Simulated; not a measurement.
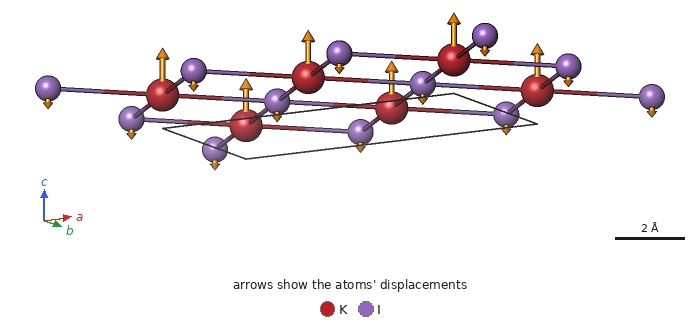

The lowest optical mode of a free-standing layer of KI (a generated structure), space group Cmmm (No. 65), at the zone centre. The orange arrows are the displacements of the atoms (eigenvector over the root of the mass), of arbitrary overall length and sign. Style: ball-and-stick. Shown: the 2 × 1 repeat of the cell, outlined in the plane, without the vacuum, from a free direction.

Level of theory: DFT PBE, scalar-relativistic, plane waves, PAW.

Input
```yaml
crystal:
  lattice:
    - [4.8902226325, 0.3102990086, 0.0]
    - [-0.3114385447, 4.8901501923, 0.0]
    - [0.0, 0.0, 23.8]
  atoms:
    - { symbol: K, position: [0.0, 0.0, 0.2941176471] }
    - { symbol: I, position: [0.5, 0.5, 0.2941176471] }
  periodic: [true, true, false]
basis:
  ecutwfc: 420
kpoints:
  mp_grid: { grid: [6, 6, 1] }
hamiltonian:
  xc: pbe
scf:
  occupations: { method: fixed }
output:
  eigenvalues: true
phonons:
  method: dfpt
  eigenvectors: true
  qmesh: [3, 3, 1]
  temperatures: { t_max: 1000, t_step: 100 }
  qpath:
    path:
      - [[0.0, 0.0, 0.0], [-0.5, 0.5, 0.0], [-0.49988351, 0.50011649, 0.0]]
      - [[0.49988351, 0.49988351, 0.0], [0.0, 0.0, 0.0], [0.0, 0.0, 0.5], [0.49988351, 0.49988351, 0.5]]
      - [[-0.49988351, 0.50011649, 0.5], [-0.5, 0.5, 0.5], [-0.5, 0.5, 0.0]]
      - [[0.0, 0.0, 0.0], [0.0, 0.5, 0.0], [0.0, 0.5, 0.5], [0.0, 0.0, 0.5], [-0.5, 0.5, 0.5]]
    npoints: 8
```

Launched with:
```bash
dft run input.yaml --threads 1 --pin off --max-ram 2048MiB --backend cpu --events-out ev --progress --plain --runs-dir out
```

Frequencies are those without the non-analytic (LO–TO) term.

**Is this crystal at a minimum with respect to the drawn distortion?**

Yes: this softest mode has a real frequency, and so have all others here. That speaks for this wave vector alone: the rest of the zone isn't judged here. This is the B₁u mode at 58 cm⁻¹, the lowest optical level, infrared-active by symmetry. The K sublattice moves against the I sublattice, along c of the drawn cell; the I–K bond lengths don't change to first order, so for these it is a bending, tilting or sliding motion; the kinetic energy is shared as K 76 %, I 24 %.

Time and hardware: the PBE phonon run behind this took 6.5 min (wall time) on one thread of Intel Xeon 6975P-C (Granite Rapids), with a peak memory of 1.4 GiB. The host was shared, so the time is rough. The program was a development build.
